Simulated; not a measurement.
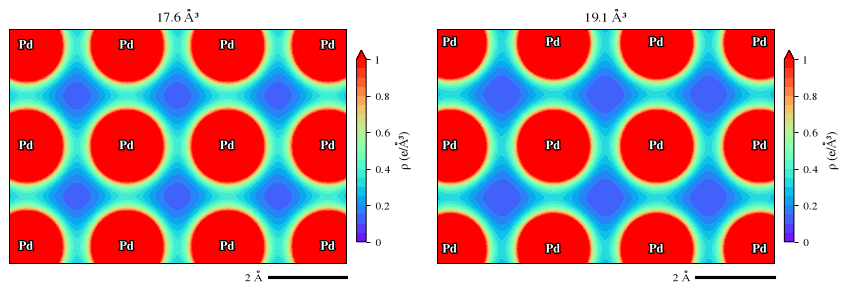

Pd. The valence electron density of cells scaled evenly to different volumes (given per atom above each panel), on the (100) plane of each (indices in the axes of the cell below), at one length scale and on one colour scale.

A generated structure, not necessarily the stable one.

Method: DFT, revPBE, plane waves (420 eV) with PAW, scalar-relativistic.

In a PAW calculation such maps are meaningful between the atoms, not at the nuclei.

The largest cell:

```
CELL_PARAMETERS angstrom
2.67084 0.00000 0.00000
0.00000 2.67084 0.00000
0.00000 0.00000 2.67084
ATOMIC_POSITIONS crystal
Pd 0.00000 0.00000 0.00000
```

| volume (Å³/atom) | Pd–Pd contact in the plane (Å) | ρ at its midpoint (e/Å³) | 
| --- | --- | --- |
| 17.59 | 2.601 | 0.365 | 
| 18.32 | 2.636 | ? | 
| 19.05 | 2.671 | 0.320 | 

Estimate the missing row, and compare with the calculation.

Over the known rows ln ρ falls by 1.88 per Å of Pd–Pd distance (the line through the two), which gives 0.342 e/Å³ at 2.636 Å; the calculation gives 0.342 e/Å³.

Cost: 3 timed runs behind this needed 1.8 to 3.4 s of wall time each, on 2 threads (processor not recorded). The program was a development build.
